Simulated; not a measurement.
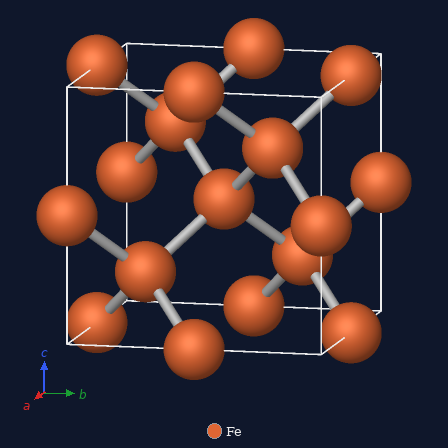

System: Fe, space group Fd-3m (No. 227). The picture shows the conventional cell.

The given structure:
```cif
data_structure
_symmetry_space_group_name_H-M 'P 1'
_symmetry_Int_Tables_number 1
_cell_length_a 3.3989
_cell_length_b 3.3989
_cell_length_c 3.3989
_cell_angle_alpha 60.000
_cell_angle_beta 60.000
_cell_angle_gamma 60.000
_cell_volume 27.77
loop_
_atom_site_label
_atom_site_type_symbol
_atom_site_fract_x
_atom_site_fract_y
_atom_site_fract_z
_atom_site_occupancy
Fe1 Fe 0.12500 0.12500 0.12500 1
Fe2 Fe 0.87500 0.87500 0.87500 1
```

Method: plane-wave DFT, scalar-relativistic PAW made under PBE with cores redone for the functional, no dispersion; the given relaxed cell is scaled uniformly, energy at zero smearing counts from the unscaled cell, pressure at the given Fermi-Dirac smearing is positive in compression. Level: PBEsol, no spin polarisation.

```
       setting     value
   wave cutoff    420 eV
smearing width    0.1 eV
        k mesh  13×13×13
```

V(given) is 13.88 Å³/atom.

What does the calculation give for the energy change per atom and pressure against V/V(given)? The V/V(given) takes the values 0.88, 0.92, 0.96, 1.00, 1.04, 1.08, 1.12.

A third-order Birch–Murnaghan fit gives V0 = 13.86 Å³/atom, B0 = 175 GPa and B′ = 4.4. The energy change per atom is 133 meV at V/V(given) 0.88 and 91 meV at 1.12; the lowest computed point is at V/V(given) 1.00 (0 meV). The pressure falls from 29.50 GPa at V/V(given) 0.88 to −15.29 GPa at 1.12, and changes sign near 1.00.

```csv
V/V(given),energy change per atom (meV),pressure (GPa)
0.88,133,29.50
0.92,54,17.43
0.96,12,7.76
1.00,0,-0.01
1.04,12,-6.25
1.08,44,-11.27
1.12,91,-15.29
```

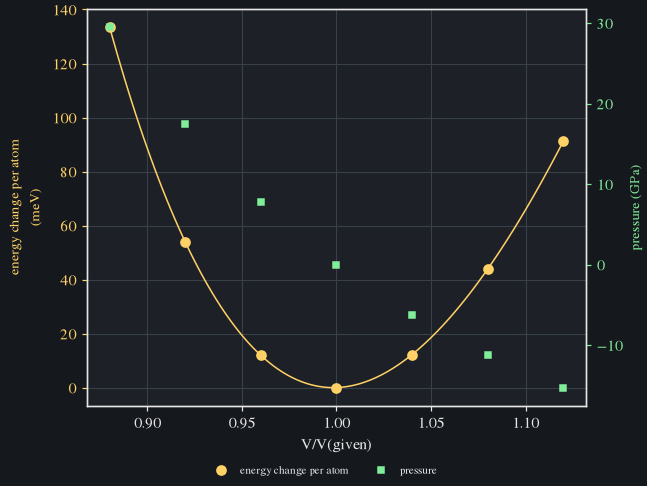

Note: held non-magnetic: a magnetic state may lie lower.

Run times: 7 timed runs behind this (PBEsol equation of state; inputs of 2 atoms) took 1.3 to 2.4 s of wall time each (median 1.8 s), on 2 threads of Intel Xeon Platinum 8375C (Ice Lake). The hosts were shared, and the program was a development build.
